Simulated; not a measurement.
# Geometry relaxation, with input and output: CaZnF₄ (part 4 of 4)

Continued. System: CaZnF₄ (6 atoms in the cell). Method: DFT, PBEsol, plane waves, PAW, no spin polarisation; cutoff 420 eV, 4×8×4 k-mesh, Fermi–Dirac smearing of 0.03 eV. The structure was built on a prototype by a generator; it need not be a known phase.

Geometry of the input (Å; fractional positions):
```
4.8135  0.0000  0.0000
0.0000  3.0086  0.0000
-0.0193  0.0000  5.2538
Ca 0.0000  0.5000  0.5000
Zn 0.0000  0.0000  0.0000
F  0.2435  0.0000  0.3416
F  0.2495  0.5000  0.8243
F  0.7505  0.5000  0.1757
F  0.7565  0.0000  0.6584
```

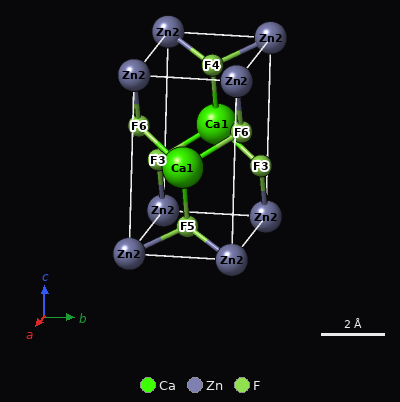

The geometry at step 38 of the log (ball-and-stick view of the cell of the calculation, seen slightly off an axis; atoms are numbered from 1 in the order of the input).

## Trajectory as extended XYZ, continued
```
6
Lattice="4.9154 0.0000 -0.1743 0.0000 3.3429 0.0000 -0.2099 0.0000 5.7643" Properties=species:S:1:pos:R:3:forces:R:3 step=24 energy=-8283.07665 pressure_GPa=0.01
Ca   -0.1049    1.6714    2.8822    0.0000   0.0000   0.0000
Zn    0.0000    0.0000    0.0000    0.0000   0.0000   0.0000
F     0.9062    0.0000    1.8147   -0.0026   0.0000   0.0012
F     0.7769    1.6714    4.9556   -0.0011   0.0000   0.0012
F     3.9286    1.6714    0.6345    0.0011   0.0000  -0.0012
F     3.7994    0.0000    3.7753    0.0026   0.0000  -0.0012
6
Lattice="4.9347 0.0000 -0.1856 0.0000 3.3435 0.0000 -0.2223 0.0000 5.7644" Properties=species:S:1:pos:R:3:forces:R:3 step=25 energy=-8283.07514 pressure_GPa=-0.00
Ca   -0.1112    1.6717    2.8822    0.0000   0.0000   0.0000
Zn    0.0000    0.0000    0.0000    0.0000   0.0000   0.0000
F     0.9014    0.0000    1.8168    0.0001   0.0000  -0.0001
F     0.7660    1.6717    4.9579    0.0010   0.0000   0.0006
F     3.9464    1.6717    0.6209   -0.0010   0.0000  -0.0006
F     3.8110    0.0000    3.7619   -0.0001   0.0000   0.0001
6
Lattice="4.9347 0.0000 -0.1856 0.0000 3.3435 0.0000 -0.2223 0.0000 5.7644" Properties=species:S:1:pos:R:3:forces:R:3 step=26 energy=-8283.08049 pressure_GPa=0.03
Ca   -0.1112    1.6717    2.8822    0.0000   0.0000   0.0000
Zn    0.0000    0.0000    0.0000    0.0000   0.0000   0.0000
F     0.9014    0.0000    1.8168    0.0001   0.0000  -0.0003
F     0.7660    1.6717    4.9579    0.0007   0.0000   0.0010
F     3.9464    1.6717    0.6209   -0.0007   0.0000  -0.0010
F     3.8110    0.0000    3.7619   -0.0001   0.0000   0.0003
6
Lattice="4.9673 0.0000 -0.2080 0.0000 3.3429 0.0000 -0.2470 0.0000 5.7635" Properties=species:S:1:pos:R:3:forces:R:3 step=27 energy=-8283.07880 pressure_GPa=0.01
Ca   -0.1235    1.6715    2.8818    0.0000   0.0000   0.0000
Zn    0.0000    0.0000    0.0000    0.0000   0.0000   0.0000
F     0.8937    0.0000    1.8201   -0.0011   0.0000   0.0014
F     0.7454    1.6715    4.9614   -0.0014   0.0000   0.0008
F     3.9750    1.6715    0.5941    0.0014   0.0000  -0.0008
F     3.8267    0.0000    3.7354    0.0011   0.0000  -0.0014
6
Lattice="4.9894 0.0000 -0.2225 0.0000 3.3435 0.0000 -0.2628 0.0000 5.7634" Properties=species:S:1:pos:R:3:forces:R:3 step=28 energy=-8283.07715 pressure_GPa=0.00
Ca   -0.1314    1.6717    2.8817    0.0000   0.0000   0.0000
Zn    0.0000    0.0000    0.0000    0.0000   0.0000   0.0000
F     0.8879    0.0000    1.8228    0.0013   0.0000   0.0000
F     0.7313    1.6717    4.9642    0.0024   0.0000  -0.0004
F     3.9954    1.6717    0.5767   -0.0024   0.0000   0.0004
F     3.8388    0.0000    3.7182   -0.0013   0.0000   0.0000
6
Lattice="4.9894 0.0000 -0.2225 0.0000 3.3435 0.0000 -0.2628 0.0000 5.7634" Properties=species:S:1:pos:R:3:forces:R:3 step=29 energy=-8283.08207 pressure_GPa=0.03
Ca   -0.1314    1.6717    2.8817    0.0000   0.0000   0.0000
Zn    0.0000    0.0000    0.0000    0.0000   0.0000   0.0000
F     0.8879    0.0000    1.8228    0.0015   0.0000  -0.0002
F     0.7313    1.6717    4.9642    0.0021   0.0000  -0.0001
F     3.9954    1.6717    0.5767   -0.0021   0.0000   0.0001
F     3.8388    0.0000    3.7182   -0.0015   0.0000   0.0002
6
Lattice="5.0205 0.0000 -0.2426 0.0000 3.3428 0.0000 -0.2849 0.0000 5.7624" Properties=species:S:1:pos:R:3:forces:R:3 step=30 energy=-8283.08049 pressure_GPa=0.01
Ca   -0.1424    1.6714    2.8812    0.0000   0.0000   0.0000
Zn    0.0000    0.0000    0.0000    0.0000   0.0000   0.0000
F     0.8813    0.0000    1.8256   -0.0013   0.0000   0.0005
F     0.7130    1.6714    4.9670   -0.0007   0.0000   0.0007
F     4.0226    1.6714    0.5528    0.0007   0.0000  -0.0007
F     3.8543    0.0000    3.6942    0.0013   0.0000  -0.0005
6
Lattice="5.0205 0.0000 -0.2426 0.0000 3.3428 0.0000 -0.2849 0.0000 5.7624" Properties=species:S:1:pos:R:3:forces:R:3 step=31 energy=-8283.08261 pressure_GPa=0.02
Ca   -0.1424    1.6714    2.8812    0.0000   0.0000   0.0000
Zn    0.0000    0.0000    0.0000    0.0000   0.0000   0.0000
F     0.8813    0.0000    1.8256   -0.0013   0.0000   0.0004
F     0.7130    1.6714    4.9670   -0.0008   0.0000   0.0009
F     4.0226    1.6714    0.5528    0.0008   0.0000  -0.0009
F     3.8543    0.0000    3.6942    0.0013   0.0000  -0.0004
6
Lattice="5.0680 0.0000 -0.2734 0.0000 3.3437 0.0000 -0.3187 0.0000 5.7617" Properties=species:S:1:pos:R:3:forces:R:3 step=32 energy=-8283.07967 pressure_GPa=0.01
Ca   -0.1593    1.6718    2.8808    0.0000   0.0000   0.0000
Zn    0.0000    0.0000    0.0000    0.0000   0.0000   0.0000
F     0.8691    0.0000    1.8309    0.0026   0.0000  -0.0010
F     0.6832    1.6718    4.9725    0.0053   0.0000  -0.0011
F     4.0661    1.6718    0.5158   -0.0053   0.0000   0.0011
F     3.8802    0.0000    3.6574   -0.0026   0.0000   0.0010
6
Lattice="5.0680 0.0000 -0.2734 0.0000 3.3437 0.0000 -0.3187 0.0000 5.7617" Properties=species:S:1:pos:R:3:forces:R:3 step=33 energy=-8283.08340 pressure_GPa=0.03
Ca   -0.1593    1.6718    2.8808    0.0000   0.0000   0.0000
Zn    0.0000    0.0000    0.0000    0.0000   0.0000   0.0000
F     0.8691    0.0000    1.8309    0.0028   0.0000  -0.0012
F     0.6832    1.6718    4.9725    0.0052   0.0000  -0.0009
F     4.0661    1.6718    0.5158   -0.0052   0.0000   0.0009
F     3.8802    0.0000    3.6574   -0.0028   0.0000   0.0012
6
Lattice="5.1086 0.0000 -0.2996 0.0000 3.3419 0.0000 -0.3474 0.0000 5.7590" Properties=species:S:1:pos:R:3:forces:R:3 step=34 energy=-8283.08131 pressure_GPa=-0.03
Ca   -0.1737    1.6709    2.8795    0.0000   0.0000   0.0000
Zn    0.0000    0.0000    0.0000    0.0000   0.0000   0.0000
F     0.8610    0.0000    1.8343   -0.0022   0.0000  -0.0009
F     0.6603    1.6709    4.9752   -0.0031   0.0000  -0.0001
F     4.1009    1.6709    0.4842    0.0031   0.0000   0.0001
F     3.9002    0.0000    3.6250    0.0022   0.0000   0.0009
6
Lattice="5.1000 0.0000 -0.2973 0.0000 3.3424 0.0000 -0.3449 0.0000 5.7584" Properties=species:S:1:pos:R:3:forces:R:3 step=35 energy=-8283.08191 pressure_GPa=-0.01
Ca   -0.1724    1.6712    2.8792    0.0000   0.0000   0.0000
Zn    0.0000    0.0000    0.0000    0.0000   0.0000   0.0000
F     0.8616    0.0000    1.8340   -0.0004   0.0000  -0.0014
F     0.6621    1.6712    4.9744   -0.0003   0.0000  -0.0005
F     4.0931    1.6712    0.4868    0.0003   0.0000   0.0005
F     3.8935    0.0000    3.6272    0.0004   0.0000   0.0014
6
Lattice="5.1000 0.0000 -0.2973 0.0000 3.3424 0.0000 -0.3449 0.0000 5.7584" Properties=species:S:1:pos:R:3:forces:R:3 step=36 energy=-8283.08405 pressure_GPa=0.03
Ca   -0.1724    1.6712    2.8792    0.0000   0.0000   0.0000
Zn    0.0000    0.0000    0.0000    0.0000   0.0000   0.0000
F     0.8616    0.0000    1.8340   -0.0003   0.0000  -0.0016
F     0.6621    1.6712    4.9744   -0.0005   0.0000  -0.0003
F     4.0931    1.6712    0.4868    0.0005   0.0000   0.0003
F     3.8935    0.0000    3.6272    0.0003   0.0000   0.0016
6
Lattice="5.1203 0.0000 -0.3141 0.0000 3.3434 0.0000 -0.3633 0.0000 5.7600" Properties=species:S:1:pos:R:3:forces:R:3 step=37 energy=-8283.08276 pressure_GPa=-0.04
Ca   -0.1817    1.6717    2.8800    0.0000   0.0000   0.0000
Zn    0.0000    0.0000    0.0000    0.0000   0.0000   0.0000
F     0.8551    0.0000    1.8367   -0.0026   0.0000   0.0023
F     0.6457    1.6717    4.9784   -0.0005   0.0000   0.0002
F     4.1113    1.6717    0.4675    0.0005   0.0000  -0.0002
F     3.9019    0.0000    3.6092    0.0026   0.0000  -0.0023
6
Lattice="5.1291 0.0000 -0.3224 0.0000 3.3427 0.0000 -0.3725 0.0000 5.7559" Properties=species:S:1:pos:R:3:forces:R:3 step=38 energy=-8283.08258 pressure_GPa=-0.01
Ca   -0.1862    1.6713    2.8779    0.0000   0.0000   0.0000
Zn    0.0000    0.0000    0.0000    0.0000   0.0000   0.0000
F     0.8529    0.0000    1.8374   -0.0028   0.0000  -0.0010
F     0.6390    1.6713    4.9769   -0.0037   0.0000   0.0008
F     4.1176    1.6713    0.4566    0.0037   0.0000  -0.0008
F     3.9037    0.0000    3.5961    0.0028   0.0000   0.0010
6
Lattice="5.1291 0.0000 -0.3224 0.0000 3.3427 0.0000 -0.3725 0.0000 5.7559" Properties=species:S:1:pos:R:3:forces:R:3 step=39 energy=-8283.08458 pressure_GPa=0.02
Ca   -0.1862    1.6713    2.8779    0.0000   0.0000   0.0000
Zn    0.0000    0.0000    0.0000    0.0000   0.0000   0.0000
F     0.8529    0.0000    1.8374   -0.0027   0.0000  -0.0012
F     0.6390    1.6713    4.9769   -0.0038   0.0000   0.0009
F     4.1176    1.6713    0.4566    0.0038   0.0000  -0.0009
F     3.9037    0.0000    3.5961    0.0027   0.0000   0.0012
6
Lattice="5.1554 0.0000 -0.3462 0.0000 3.3432 0.0000 -0.3985 0.0000 5.7555" Properties=species:S:1:pos:R:3:forces:R:3 step=40 energy=-8283.08310 pressure_GPa=0.04
Ca   -0.1993    1.6716    2.8778    0.0000   0.0000   0.0000
Zn    0.0000    0.0000    0.0000    0.0000   0.0000   0.0000
F     0.8428    0.0000    1.8411    0.0049   0.0000   0.0004
F     0.6154    1.6716    4.9809    0.0046   0.0000   0.0012
F     4.1415    1.6716    0.4285   -0.0046   0.0000  -0.0012
F     3.9141    0.0000    3.5682   -0.0049   0.0000  -0.0004
6
Lattice="5.1554 0.0000 -0.3462 0.0000 3.3432 0.0000 -0.3985 0.0000 5.7555" Properties=species:S:1:pos:R:3:forces:R:3 step=41 energy=-8283.08495 pressure_GPa=0.05
Ca   -0.1993    1.6716    2.8778    0.0000   0.0000   0.0000
Zn    0.0000    0.0000    0.0000    0.0000   0.0000   0.0000
F     0.8428    0.0000    1.8411    0.0049   0.0000   0.0003
F     0.6154    1.6716    4.9809    0.0045   0.0000   0.0013
F     4.1415    1.6716    0.4285   -0.0045   0.0000  -0.0013
F     3.9141    0.0000    3.5682   -0.0049   0.0000  -0.0003
6
Lattice="5.1857 0.0000 -0.3686 0.0000 3.3426 0.0000 -0.4231 0.0000 5.7540" Properties=species:S:1:pos:R:3:forces:R:3 step=42 energy=-8283.08337 pressure_GPa=0.01
Ca   -0.2116    1.6713    2.8770    0.0000   0.0000   0.0000
Zn    0.0000    0.0000    0.0000    0.0000   0.0000   0.0000
F     0.8356    0.0000    1.8442   -0.0009   0.0000   0.0022
F     0.5952    1.6713    4.9840   -0.0009   0.0000  -0.0006
F     4.1674    1.6713    0.4013    0.0009   0.0000   0.0006
F     3.9270    0.0000    3.5412    0.0009   0.0000  -0.0022
6
Lattice="5.1857 0.0000 -0.3686 0.0000 3.3426 0.0000 -0.4231 0.0000 5.7540" Properties=species:S:1:pos:R:3:forces:R:3 step=43 energy=-8283.08535 pressure_GPa=0.02
Ca   -0.2116    1.6713    2.8770    0.0000   0.0000   0.0000
Zn    0.0000    0.0000    0.0000    0.0000   0.0000   0.0000
F     0.8356    0.0000    1.8442   -0.0008   0.0000   0.0021
F     0.5952    1.6713    4.9840   -0.0010   0.0000  -0.0003
F     4.1674    1.6713    0.4013    0.0010   0.0000   0.0003
F     3.9270    0.0000    3.5412    0.0008   0.0000  -0.0021
6
Lattice="5.2182 0.0000 -0.3895 0.0000 3.3440 0.0000 -0.4460 0.0000 5.7523" Properties=species:S:1:pos:R:3:forces:R:3 step=44 energy=-8283.08341 pressure_GPa=0.01
Ca   -0.2230    1.6720    2.8762    0.0000   0.0000   0.0000
Zn    0.0000    0.0000    0.0000    0.0000   0.0000   0.0000
F     0.8270    0.0000    1.8479    0.0016   0.0000  -0.0017
F     0.5750    1.6720    4.9870    0.0027   0.0000  -0.0016
F     4.1972    1.6720    0.3759   -0.0027   0.0000   0.0016
F     3.9452    0.0000    3.5149   -0.0016   0.0000   0.0017
6
Lattice="5.2182 0.0000 -0.3895 0.0000 3.3440 0.0000 -0.4460 0.0000 5.7523" Properties=species:S:1:pos:R:3:forces:R:3 step=45 energy=-8283.08560 pressure_GPa=0.02
Ca   -0.2230    1.6720    2.8762    0.0000   0.0000   0.0000
Zn    0.0000    0.0000    0.0000    0.0000   0.0000   0.0000
F     0.8270    0.0000    1.8479    0.0017   0.0000  -0.0018
F     0.5750    1.6720    4.9870    0.0025   0.0000  -0.0014
F     4.1972    1.6720    0.3759   -0.0025   0.0000   0.0014
F     3.9452    0.0000    3.5149   -0.0017   0.0000   0.0018
6
Lattice="5.2494 0.0000 -0.4086 0.0000 3.3430 0.0000 -0.4670 0.0000 5.7516" Properties=species:S:1:pos:R:3:forces:R:3 step=46 energy=-8283.08388 pressure_GPa=0.00
Ca   -0.2335    1.6715    2.8758    0.0000   0.0000   0.0000
Zn    0.0000    0.0000    0.0000    0.0000   0.0000   0.0000
F     0.8204    0.0000    1.8505   -0.0005   0.0000  -0.0003
F     0.5576    1.6715    4.9896   -0.0012   0.0000   0.0005
F     4.2247    1.6715    0.3533    0.0012   0.0000  -0.0005
F     3.9620    0.0000    3.4924    0.0005   0.0000   0.0003
6
Lattice="5.2494 0.0000 -0.4086 0.0000 3.3430 0.0000 -0.4670 0.0000 5.7516" Properties=species:S:1:pos:R:3:forces:R:3 step=47 energy=-8283.08603 pressure_GPa=0.01
Ca   -0.2335    1.6715    2.8758    0.0000   0.0000   0.0000
Zn    0.0000    0.0000    0.0000    0.0000   0.0000   0.0000
F     0.8204    0.0000    1.8505   -0.0004   0.0000  -0.0004
F     0.5576    1.6715    4.9896   -0.0013   0.0000   0.0006
F     4.2247    1.6715    0.3533    0.0013   0.0000  -0.0006
F     3.9620    0.0000    3.4924    0.0004   0.0000   0.0004
6
Lattice="5.2789 0.0000 -0.4265 0.0000 3.3445 0.0000 -0.4867 0.0000 5.7486" Properties=species:S:1:pos:R:3:forces:R:3 step=48 energy=-8283.08431 pressure_GPa=0.00
Ca   -0.2433    1.6723    2.8743    0.0000   0.0000   0.0000
Zn    0.0000    0.0000    0.0000    0.0000   0.0000   0.0000
F     0.8133    0.0000    1.8533    0.0004   0.0000  -0.0025
F     0.5403    1.6723    4.9912    0.0028   0.0000  -0.0026
F     4.2519    1.6723    0.3308   -0.0028   0.0000   0.0026
F     3.9790    0.0000    3.4688   -0.0004   0.0000   0.0025
6
Lattice="5.2789 0.0000 -0.4265 0.0000 3.3445 0.0000 -0.4867 0.0000 5.7486" Properties=species:S:1:pos:R:3:forces:R:3 step=49 energy=-8283.08624 pressure_GPa=0.01
Ca   -0.2433    1.6723    2.8743    0.0000   0.0000   0.0000
Zn    0.0000    0.0000    0.0000    0.0000   0.0000   0.0000
F     0.8133    0.0000    1.8533    0.0004   0.0000  -0.0026
F     0.5403    1.6723    4.9912    0.0027   0.0000  -0.0025
F     4.2519    1.6723    0.3308   -0.0027   0.0000   0.0025
F     3.9790    0.0000    3.4688   -0.0004   0.0000   0.0026
6
Lattice="5.3078 0.0000 -0.4442 0.0000 3.3436 0.0000 -0.5061 0.0000 5.7474" Properties=species:S:1:pos:R:3:forces:R:3 step=50 energy=-8283.08472 pressure_GPa=-0.02
Ca   -0.2530    1.6718    2.8737    0.0000   0.0000   0.0000
Zn    0.0000    0.0000    0.0000    0.0000   0.0000   0.0000
F     0.8070    0.0000    1.8555   -0.0003   0.0000  -0.0010
F     0.5244    1.6718    4.9931   -0.0009   0.0000   0.0006
F     4.2774    1.6718    0.3101    0.0009   0.0000  -0.0006
F     3.9947    0.0000    3.4477    0.0003   0.0000   0.0010
6
Lattice="5.3078 0.0000 -0.4442 0.0000 3.3436 0.0000 -0.5061 0.0000 5.7474" Properties=species:S:1:pos:R:3:forces:R:3 step=51 energy=-8283.08657 pressure_GPa=0.01
Ca   -0.2530    1.6718    2.8737    0.0000   0.0000   0.0000
Zn    0.0000    0.0000    0.0000    0.0000   0.0000   0.0000
F     0.8070    0.0000    1.8555   -0.0002   0.0000  -0.0011
F     0.5244    1.6718    4.9931   -0.0011   0.0000   0.0008
F     4.2774    1.6718    0.3101    0.0011   0.0000  -0.0008
F     3.9947    0.0000    3.4477    0.0002   0.0000   0.0011
```

## Results in brief

| quantity | value |
| --- | --- |
| outcome | converged |
| space group (tolerance 0.01 Å) | P2/m (10) |
| electrons treated | 50 |
| free energy | −8283.0866 eV |
| Fermi energy | 2.940 eV |
| gap on the k-point mesh | 4.86 eV |
| pressure | 0.01 GPa |
| final volume | 101.25 Å³ |
| largest force (length of the vector) at the end | 0.001 eV/Å |
| final cell | a = 5.326 Å, b = 3.344 Å, c = 5.770 Å, α = 90.00°, β = 99.82°, γ = 90.00° |
| hardware | 2 threads of Arm Neoverse V1, 24 GiB of memory available, shared host |
| wall time | 4.4 min (CPU time 8.3 min) |
| peak memory | 0.46 GiB |
